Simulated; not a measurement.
The calculation's input:

```
crystal:
  lattice:
    - [4.1252185259, 0.0, 0.0]
    - [0.0, 4.1252185259, 0.0]
    - [0.0, 0.0, 11.6931033602]
  atoms:
    - { symbol: Al, position: [0.5, 0.5, 0.2591660295] }
    - { symbol: Al, position: [0.0, 0.0, 0.5] }
    - { symbol: Al, position: [0.5, 0.5, 0.7408339705] }
    - { symbol: In, position: [0.0, 0.0, 0.0] }
    - { symbol: As, position: [0.5, 0.0, 0.1407228452] }
    - { symbol: As, position: [0.0, 0.5, 0.3796155796] }
    - { symbol: As, position: [0.5, 0.0, 0.6203844204] }
    - { symbol: As, position: [0.0, 0.5, 0.8592771548] }
basis:
  ecutwfc: 420
kpoints:
  mp_grid: { grid: [8, 8, 4] }
  band_path:
    path:
      - [[0.0, 0.0, 0.0], [0.0, 0.5, 0.0], [0.5, 0.5, 0.0], [0.0, 0.0, 0.0], [0.0, 0.0, 0.5], [0.0, 0.5, 0.5], [0.5, 0.5, 0.5], [0.0, 0.0, 0.5]]
      - [[0.0, 0.5, 0.0], [0.0, 0.5, 0.5]]
      - [[0.5, 0.5, 0.0], [0.5, 0.5, 0.5]]
    npoints: 14
hamiltonian:
  xc: pbe
scf:
  occupations: { method: gaussian, width: 0.02 }
  n_extra_bands: 20
output:
  forces: true
  stress: true
  eigenvalues: true
  populations: true
  dos: { projected: true, de: 0.02, nscf_kmesh: { grid: [12, 12, 6] } }
  bader: true
  write_density: true
  write_potential: true
  elf: true
  volumetric_format: npy
```

Run with:

```sh
dft run input.yaml --threads 1 --pin off --max-ram 2560MiB --backend cpu --events-out ev --progress --plain --runs-dir out
```

Below, planes, directions and counts refer to the conventional cell (a = 4.13 Å, b = 4.13 Å, c = 11.69 Å, α = 90.00°, β = 90.00°, γ = 90.00°).

Space group P-4m2; a structure generated by program, which may or may not match a known phase.

The calculation used an electronic-structure code, DFT PBE, scalar-relativistic, plane waves, PAW.

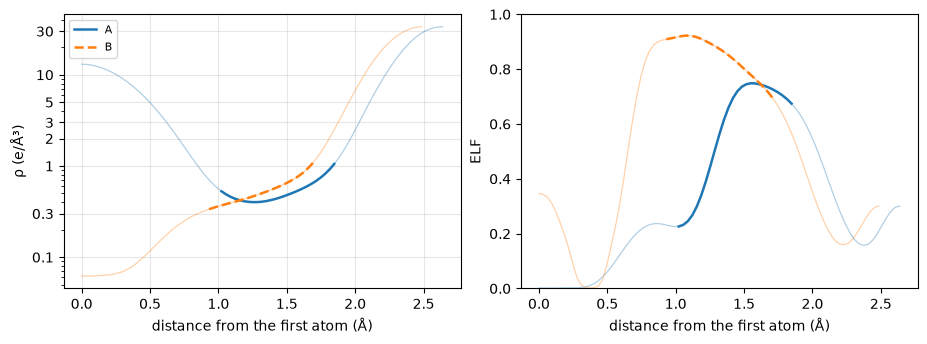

Al3InAs4. Valence electron density and ELF along straight lines between neighbouring atoms. Thin, pale parts lie inside the atomic spheres.

The density is the valence pseudo-density of a PAW calculation; it isn't the true density close to the nuclei.

Which curve belongs to which contact (Al–As and In–As)? The first atom named is at distance zero.

Curve A: In–As (2.64 Å): ρ is about 0.41 e/Å³ halfway; the ELF is about 0.55 at the midpoint. Curve B: Al–As (2.48 Å): the density is about 0.46 e/Å³ at the midpoint; the ELF peaks at about 0.90 between the atoms, as expected for a covalent bond.

Run time: the PBE single point behind this (8 atoms in its input) took 9.9 min of wall time on one thread of Intel Xeon at 2.5 GHz (Skylake/Cascade Lake), with a peak memory of 1.1 GiB. The host was shared with other jobs. The program was a development build.
